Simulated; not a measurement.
# K2PdBr6: geometry relaxation (part 3 of 3)

K2PdBr6 (Immm, 9 atoms in the cell); DFT, PBEsol, plane waves, PAW; cutoff 420 eV, 6×6×6 k-mesh, Fermi–Dirac smearing of 0.03 eV. The structure was built on a prototype by a generator; it need not be a known phase. The run did not end well.

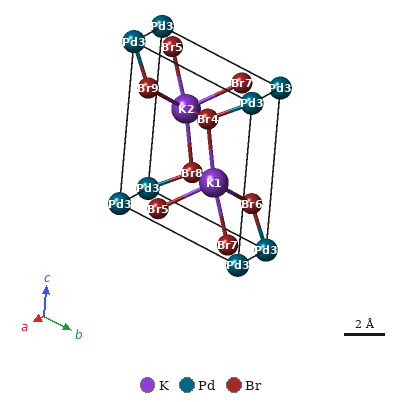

The geometry at step 16 of the log (ball-and-stick view of the reduced cell, seen slightly off an axis; atoms are numbered from 1 in the order of the input).

Trajectory as extended XYZ, continued:
```
9
Lattice="-2.8809 3.7469 6.8167 2.8809 -3.7469 6.8167 2.8809 3.7469 -6.8167" Properties=species:S:1:pos:R:3:forces:R:3 step=7 energy=-26363.65870 pressure_GPa=-0.02
K     0.0000    0.0000    9.1081    0.0000   0.0000   0.0567
K     0.0000    0.0000    4.5253    0.0000   0.0000  -0.0567
Pd    0.0000    0.0000    0.0000    0.0000   0.0000   0.0000
Br    2.8809    2.0077    5.0767    0.0000   0.0117  -0.0278
Br    2.8809    1.5834    0.0000    0.0000  -0.0542   0.0000
Br    0.0000    5.7545    1.7399    0.0000   0.0117   0.0278
Br    0.0000    2.1635    6.8167    0.0000   0.0542   0.0000
Br    0.0000    1.7392    1.7399    0.0000  -0.0117   0.0278
Br    2.8809   -2.0077    5.0767    0.0000  -0.0117  -0.0278
9
Lattice="-2.8813 3.7252 6.8391 2.8813 -3.7252 6.8391 2.8813 3.7252 -6.8391" Properties=species:S:1:pos:R:3:forces:R:3 step=8 energy=-26363.66560 pressure_GPa=-0.07
K     0.0000    0.0000    9.1566    0.0000   0.0000   0.0270
K     0.0000    0.0000    4.5217    0.0000   0.0000  -0.0270
Pd    0.0000    0.0000    0.0000    0.0000   0.0000   0.0000
Br    2.8813    1.9901    5.0895    0.0000   0.0140  -0.0038
Br    2.8813    1.5659    0.0000    0.0000  -0.0579   0.0000
Br    0.0000    5.7154    1.7496    0.0000   0.0140   0.0038
Br    0.0000    2.1593    6.8391    0.0000   0.0579   0.0000
Br    0.0000    1.7351    1.7496    0.0000  -0.0140   0.0038
Br    2.8813   -1.9901    5.0895    0.0000  -0.0140  -0.0038
9
Lattice="-2.9184 3.5498 6.9633 2.9184 -3.5498 6.9633 2.9184 3.5498 -6.9633" Properties=species:S:1:pos:R:3:forces:R:3 step=9 energy=-26363.75037 pressure_GPa=-0.07
K     0.0000    0.0000    9.4164    0.0000   0.0000  -0.0704
K     0.0000    0.0000    4.5101    0.0000   0.0000   0.0704
Pd    0.0000    0.0000    0.0000    0.0000   0.0000   0.0000
Br    2.9184    1.8425    5.1687    0.0000  -0.0050   0.0840
Br    2.9184    1.3995    0.0000    0.0000  -0.0295   0.0000
Br    0.0000    5.3923    1.7946    0.0000  -0.0050  -0.0840
Br    0.0000    2.1503    6.9633    0.0000   0.0295   0.0000
Br    0.0000    1.7073    1.7946    0.0000   0.0050  -0.0840
Br    2.9184   -1.8425    5.1687    0.0000   0.0050   0.0840
9
Lattice="-2.9735 3.4327 7.0747 2.9735 -3.4327 7.0747 2.9735 3.4327 -7.0747" Properties=species:S:1:pos:R:3:forces:R:3 step=10 energy=-26363.77724 pressure_GPa=-0.22
K     0.0000    0.0000    9.6512    0.0000   0.0000  -0.1505
K     0.0000    0.0000    4.4981    0.0000   0.0000   0.1505
Pd    0.0000    0.0000    0.0000    0.0000   0.0000   0.0000
Br    2.9735    1.7274    5.2769    0.0000   0.0716   0.1261
Br    2.9735    1.3793    0.0000    0.0000   0.0046   0.0000
Br    0.0000    5.1601    1.7978    0.0000   0.0716  -0.1261
Br    0.0000    2.0534    7.0747    0.0000  -0.0046   0.0000
Br    0.0000    1.7053    1.7978    0.0000  -0.0716  -0.1261
Br    2.9735   -1.7274    5.2769    0.0000  -0.0716   0.1261
9
Lattice="-3.0744 3.4831 7.0698 3.0744 -3.4831 7.0698 3.0744 3.4831 -7.0698" Properties=species:S:1:pos:R:3:forces:R:3 step=11 energy=-26363.62917 pressure_GPa=-0.55 accepted=F
K     0.0000    0.0000    9.5949    0.0000   0.0000   0.1196
K     0.0000    0.0000    4.5448    0.0000   0.0000  -0.1196
Pd    0.0000    0.0000    0.0000    0.0000   0.0000   0.0000
Br    3.0744    1.7256    5.3845    0.0000   0.0990  -0.2157
Br    3.0744    1.5896    0.0000    0.0000  -0.2569   0.0000
Br    0.0000    5.2088    1.6853    0.0000   0.0990   0.2157
Br    0.0000    1.8935    7.0698    0.0000   0.2569   0.0000
Br    0.0000    1.7575    1.6853    0.0000  -0.0990   0.2157
Br    3.0744   -1.7256    5.3845    0.0000  -0.0990  -0.2157
9
Lattice="-2.9896 3.4346 7.0964 2.9896 -3.4346 7.0964 2.9896 3.4346 -7.0964" Properties=species:S:1:pos:R:3:forces:R:3 step=12 energy=-26363.78939 pressure_GPa=-0.28
K     0.0000    0.0000    9.6408    0.0000   0.0000  -0.0468
K     0.0000    0.0000    4.5521    0.0000   0.0000   0.0468
Pd    0.0000    0.0000    0.0000    0.0000   0.0000   0.0000
Br    2.9896    1.7324    5.3102    0.0000   0.0476   0.0429
Br    2.9896    1.3971    0.0000    0.0000  -0.0108   0.0000
Br    0.0000    5.1670    1.7862    0.0000   0.0476  -0.0429
Br    0.0000    2.0374    7.0964    0.0000   0.0108   0.0000
Br    0.0000    1.7021    1.7862    0.0000  -0.0476  -0.0429
Br    2.9896   -1.7324    5.3102    0.0000  -0.0476   0.0429
9
Lattice="-2.9841 3.3971 7.0881 2.9841 -3.3971 7.0881 2.9841 3.3971 -7.0881" Properties=species:S:1:pos:R:3:forces:R:3 step=13 energy=-26363.79092 pressure_GPa=0.23
K     0.0000    0.0000    9.5980    0.0000   0.0000   0.0230
K     0.0000    0.0000    4.5783    0.0000   0.0000  -0.0230
Pd    0.0000    0.0000    0.0000    0.0000   0.0000   0.0000
Br    2.9841    1.7184    5.2998    0.0000  -0.0583  -0.0417
Br    2.9841    1.3747    0.0000    0.0000   0.0512   0.0000
Br    0.0000    5.1154    1.7883    0.0000  -0.0583   0.0417
Br    0.0000    2.0224    7.0881    0.0000  -0.0512   0.0000
Br    0.0000    1.6787    1.7883    0.0000   0.0583   0.0417
Br    2.9841   -1.7184    5.2998    0.0000   0.0583  -0.0417
9
Lattice="-2.9942 3.4016 7.0864 2.9942 -3.4016 7.0864 2.9942 3.4016 -7.0864" Properties=species:S:1:pos:R:3:forces:R:3 step=14 energy=-26363.79366 pressure_GPa=-0.05
K     0.0000    0.0000    9.6075    0.0000   0.0000   0.0053
K     0.0000    0.0000    4.5652    0.0000   0.0000  -0.0053
Pd    0.0000    0.0000    0.0000    0.0000   0.0000   0.0000
Br    2.9942    1.7111    5.2985    0.0000   0.0187   0.0138
Br    2.9942    1.3974    0.0000    0.0000   0.0019   0.0000
Br    0.0000    5.1127    1.7878    0.0000   0.0187  -0.0138
Br    0.0000    2.0041    7.0864    0.0000  -0.0019   0.0000
Br    0.0000    1.6905    1.7878    0.0000  -0.0187  -0.0138
Br    2.9942   -1.7111    5.2985    0.0000  -0.0187   0.0138
9
Lattice="-2.9871 3.4045 7.0933 2.9871 -3.4045 7.0933 2.9871 3.4045 -7.0933" Properties=species:S:1:pos:R:3:forces:R:3 step=15 energy=-26363.79391 pressure_GPa=0.00
K     0.0000    0.0000    9.6184    0.0000   0.0000  -0.0009
K     0.0000    0.0000    4.5681    0.0000   0.0000   0.0009
Pd    0.0000    0.0000    0.0000    0.0000   0.0000   0.0000
Br    2.9871    1.7171    5.3057    0.0000  -0.0071  -0.0038
Br    2.9871    1.4001    0.0000    0.0000   0.0026   0.0000
Br    0.0000    5.1217    1.7876    0.0000  -0.0071   0.0038
Br    0.0000    2.0044    7.0933    0.0000  -0.0026   0.0000
Br    0.0000    1.6874    1.7876    0.0000   0.0071   0.0038
Br    2.9871   -1.7171    5.3057    0.0000   0.0071  -0.0038
9
Lattice="-2.9871 3.4045 7.0933 2.9871 -3.4045 7.0933 2.9871 3.4045 -7.0933" Properties=species:S:1:pos:R:3:forces:R:3 step=16 energy=-26363.82174 pressure_GPa=0.18
K     0.0000    0.0000    9.6184    0.0000   0.0000  -0.0009
K     0.0000    0.0000    4.5681    0.0000   0.0000   0.0009
Pd    0.0000    0.0000    0.0000    0.0000   0.0000   0.0000
Br    2.9871    1.7171    5.3057    0.0000  -0.0070  -0.0032
Br    2.9871    1.4001    0.0000    0.0000   0.0029   0.0000
Br    0.0000    5.1217    1.7876    0.0000  -0.0070   0.0032
Br    0.0000    2.0044    7.0933    0.0000  -0.0029   0.0000
Br    0.0000    1.6874    1.7876    0.0000   0.0070   0.0032
Br    2.9871   -1.7171    5.3057    0.0000   0.0070  -0.0032
9
Lattice="-3.0505 3.3969 7.0711 3.0505 -3.3969 7.0711 3.0505 3.3969 -7.0711" Properties=species:S:1:pos:R:3:forces:R:3 step=17 energy=-26363.83564 pressure_GPa=0.12
K     0.0000    0.0000    9.5958    0.0000   0.0000  -0.0051
K     0.0000    0.0000    4.5464    0.0000   0.0000   0.0051
Pd    0.0000    0.0000    0.0000    0.0000   0.0000   0.0000
Br    3.0505    1.7067    5.2954    0.0000  -0.0121  -0.0133
Br    3.0505    1.3786    0.0000    0.0000  -0.0387   0.0000
Br    0.0000    5.1036    1.7757    0.0000  -0.0121   0.0133
Br    0.0000    2.0182    7.0711    0.0000   0.0387   0.0000
Br    0.0000    1.6902    1.7757    0.0000   0.0121   0.0133
Br    3.0505   -1.7067    5.2954    0.0000   0.0121  -0.0133
9
Lattice="-3.1766 3.3795 7.0267 3.1766 -3.3795 7.0267 3.1766 3.3795 -7.0267" Properties=species:S:1:pos:R:3:forces:R:3 step=18 energy=-26363.88386 pressure_GPa=0.15
K     0.0000    0.0000    9.5456    0.0000   0.0000   0.0307
K     0.0000    0.0000    4.5078    0.0000   0.0000  -0.0307
Pd    0.0000    0.0000    0.0000    0.0000   0.0000   0.0000
Br    3.1766    1.6830    5.2676    0.0000   0.0104  -0.0425
Br    3.1766    1.2841    0.0000    0.0000  -0.2319   0.0000
Br    0.0000    5.0625    1.7591    0.0000   0.0104   0.0425
Br    0.0000    2.0954    7.0267    0.0000   0.2319   0.0000
Br    0.0000    1.6965    1.7591    0.0000  -0.0104   0.0425
Br    3.1766   -1.6830    5.2676    0.0000  -0.0104  -0.0425
9
Lattice="-3.3014 3.3818 6.9703 3.3014 -3.3818 6.9703 3.3014 3.3818 -6.9703" Properties=species:S:1:pos:R:3:forces:R:3 step=19 energy=-26363.81086 pressure_GPa=0.81 accepted=F
K     0.0000    0.0000    9.4876    0.0000   0.0000   0.1505
K     0.0000    0.0000    4.4531    0.0000   0.0000  -0.1505
Pd    0.0000    0.0000    0.0000    0.0000   0.0000   0.0000
Br    3.3014    1.6796    5.2190    0.0000   0.0531   0.0196
Br    3.3014    1.1181    0.0000    0.0000   1.2200   0.0000
Br    0.0000    5.0614    1.7514    0.0000   0.0531  -0.0196
Br    0.0000    2.2638    6.9703    0.0000  -1.2200   0.0000
Br    0.0000    1.7023    1.7514    0.0000  -0.0531  -0.0196
Br    3.3014   -1.6796    5.2190    0.0000  -0.0531   0.0196
9
Lattice="-3.2018 3.4267 7.0153 3.2018 -3.4267 7.0153 3.2018 3.4267 -7.0153" Properties=species:S:1:pos:R:3:forces:R:3 step=20 energy=-26363.91504 pressure_GPa=-0.00
K     0.0000    0.0000    9.5571    0.0000   0.0000  -0.0157
K     0.0000    0.0000    4.4735    0.0000   0.0000   0.0157
Pd    0.0000    0.0000    0.0000    0.0000   0.0000   0.0000
Br    3.2018    1.7331    5.2439    0.0000  -0.0388   0.0704
Br    3.2018    1.2420    0.0000    0.0000  -0.2808   0.0000
Br    0.0000    5.1597    1.7714    0.0000  -0.0388  -0.0704
Br    0.0000    2.1847    7.0153    0.0000   0.2808   0.0000
Br    0.0000    1.6936    1.7714    0.0000   0.0388  -0.0704
Br    3.2018   -1.7331    5.2439    0.0000   0.0388   0.0704
9
Lattice="-3.2199 3.4858 7.0009 3.2199 -3.4858 7.0009 3.2199 3.4858 -7.0009" Properties=species:S:1:pos:R:3:forces:R:3 step=21 energy=-26363.95234 pressure_GPa=0.09
K     0.0000    0.0000    9.5520    0.0000   0.0000   0.0392
K     0.0000    0.0000    4.4499    0.0000   0.0000  -0.0392
Pd    0.0000    0.0000    0.0000    0.0000   0.0000   0.0000
Br    3.2199    1.7760    5.2387    0.0000  -0.0206   0.0886
Br    3.2199    1.1667    0.0000    0.0000   0.1559   0.0000
Br    0.0000    5.2618    1.7622    0.0000  -0.0206  -0.0886
Br    0.0000    2.3191    7.0009    0.0000  -0.1559   0.0000
Br    0.0000    1.7098    1.7622    0.0000   0.0206  -0.0886
Br    3.2199   -1.7760    5.2387    0.0000   0.0206   0.0886
9
Lattice="-3.2293 3.5006 6.9925 3.2293 -3.5006 6.9925 3.2293 3.5006 -6.9925" Properties=species:S:1:pos:R:3:forces:R:3 step=22 energy=-26363.96179 pressure_GPa=0.07
K     0.0000    0.0000    9.5585    0.0000   0.0000   0.0310
K     0.0000    0.0000    4.4265    0.0000   0.0000  -0.0310
Pd    0.0000    0.0000    0.0000    0.0000   0.0000   0.0000
Br    3.2293    1.7780    5.2482    0.0000  -0.0072   0.0335
Br    3.2293    1.1682    0.0000    0.0000   0.1051   0.0000
Br    0.0000    5.2786    1.7443    0.0000  -0.0072  -0.0335
Br    0.0000    2.3324    6.9925    0.0000  -0.1051   0.0000
Br    0.0000    1.7227    1.7443    0.0000   0.0072  -0.0335
Br    3.2293   -1.7780    5.2482    0.0000   0.0072   0.0335
9
Lattice="-3.2348 3.5888 6.9517 3.2348 -3.5888 6.9517 3.2348 3.5888 -6.9517" Properties=species:S:1:pos:R:3:forces:R:3 step=23 energy=-26363.96472 pressure_GPa=0.03
K     0.0000    0.0000    9.5716    0.0000   0.0000  -0.0896
K     0.0000    0.0000    4.3319    0.0000   0.0000   0.0896
Pd    0.0000    0.0000    0.0000    0.0000   0.0000   0.0000
Br    3.2348    1.8482    5.2246    0.0000  -0.0515   0.0416
Br    3.2348    1.1601    0.0000    0.0000   0.0815   0.0000
Br    0.0000    5.4370    1.7271    0.0000  -0.0515  -0.0416
Br    0.0000    2.4287    6.9517    0.0000  -0.0815   0.0000
Br    0.0000    1.7407    1.7271    0.0000   0.0515  -0.0416
Br    3.2348   -1.8482    5.2246    0.0000   0.0515   0.0416
9
Lattice="-3.2161 3.5697 6.9579 3.2161 -3.5697 6.9579 3.2161 3.5697 -6.9579" Properties=species:S:1:pos:R:3:forces:R:3 step=24 energy=-26363.97009 pressure_GPa=-0.06
K     0.0000    0.0000    9.5416    0.0000   0.0000  -0.0054
K     0.0000    0.0000    4.3742    0.0000   0.0000   0.0054
Pd    0.0000    0.0000    0.0000    0.0000   0.0000   0.0000
Br    3.2161    1.8196    5.2421    0.0000   0.0069  -0.0361
Br    3.2161    1.1784    0.0000    0.0000  -0.1050   0.0000
Br    0.0000    5.3893    1.7158    0.0000   0.0069   0.0361
Br    0.0000    2.3913    6.9579    0.0000   0.1050   0.0000
Br    0.0000    1.7501    1.7158    0.0000  -0.0069   0.0361
Br    3.2161   -1.8196    5.2421    0.0000  -0.0069  -0.0361
```

The run was set up as follows.

Input:
```yaml
crystal:
  lattice:
    - [-2.53587139, 3.57681041, 7.5583808]
    - [2.53587139, -3.57681041, 7.5583808]
    - [2.53587139, 3.57681041, -7.5583808]
  atoms:
    - { symbol: K, position: [0.664541, 0.664541, 0.0] }
    - { symbol: K, position: [0.335459, 0.335459, 0.0] }
    - { symbol: Pd, position: [0.0, 0.0, 0.0] }
    - { symbol: Br, position: [0.595676, 0.8392455, 0.7564305] }
    - { symbol: Br, position: [0.23638, 0.5, 0.73638] }
    - { symbol: Br, position: [0.917185, 0.1607545, 0.7564305] }
    - { symbol: Br, position: [0.76362, 0.5, 0.26362] }
    - { symbol: Br, position: [0.404324, 0.1607545, 0.2435695] }
    - { symbol: Br, position: [0.082815, 0.8392455, 0.2435695] }
kpoints:
  mp_grid: { grid: [6, 6, 6] }
hamiltonian:
  xc: pbesol
scf:
  occupations: { method: fermi_dirac, width: 0.03 }
relax:
  f_tol: 0.01
  cell: {}
  max_steps: 120
```

Launch command:
```bash
dft run input.yaml --threads 4 --pin off --max-ram 4608MiB --backend cpu --events-out ev --progress --plain --runs-dir out
```

What the run reported:

| quantity | value |
| --- | --- |
| outcome | stopped at the time limit |
| space group (tolerance 0.01 Å) | Immm (71) |
| final cell | a = 8.456 Å, b = 8.456 Å, c = 8.456 Å, α = 135.29°, β = 130.06°, γ = 69.25° |
| hardware | 4 threads of AMD EPYC (Zen 3), 189 GiB of memory available, shared host |
| wall time | 5.7 min (CPU time 21 min) |
| peak memory | 1 GiB |

Diagnosis:

The run was cut off by its time limit, so the output is incomplete.
